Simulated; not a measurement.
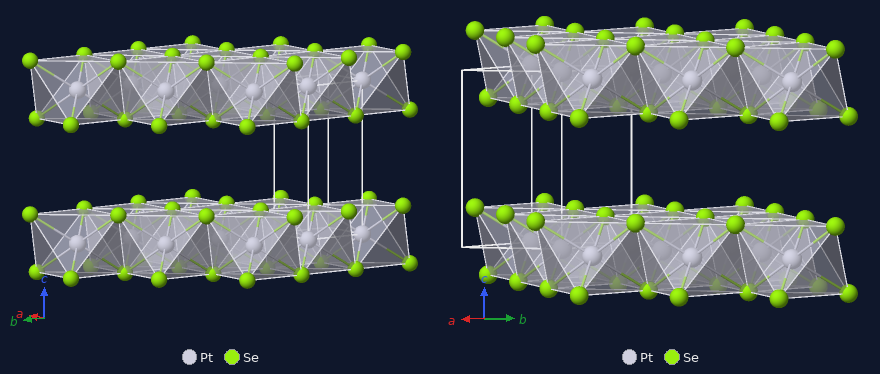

Polyhedra are drawn about Pt (bonds: Pt–Se below 2.8 Å); other atoms are plain spheres. Two views of the same piece.

PtSe2 (space group P-3m1, No. 164). Coordinates: coordinates from a relaxation with DFT, PBE, PAW with the program's default frozen-core files, scalar-relativistic; the starting structure was generated, so it need not be a known form of this composition.

Question: What figure surrounds each Pt atom, and what does it share with the other drawn polyhedra?

Answer: Pt: PtSe6 octahedron, sharing edges with six neighbours.

Question: What is the connectivity of the polyhedra: isolated, groups, chains, layers or framework?

Answer: They form layers of edge-sharing octahedra parallel to (001).

Question: How far apart are the centres of linked polyhedra?

Answer: Centre to centre across a shared edge: 3.75 Å.

Timing: the run behind this (3 atoms in its input) took 2.6 min of wall time on one thread (processor not recorded). The program was a development build.
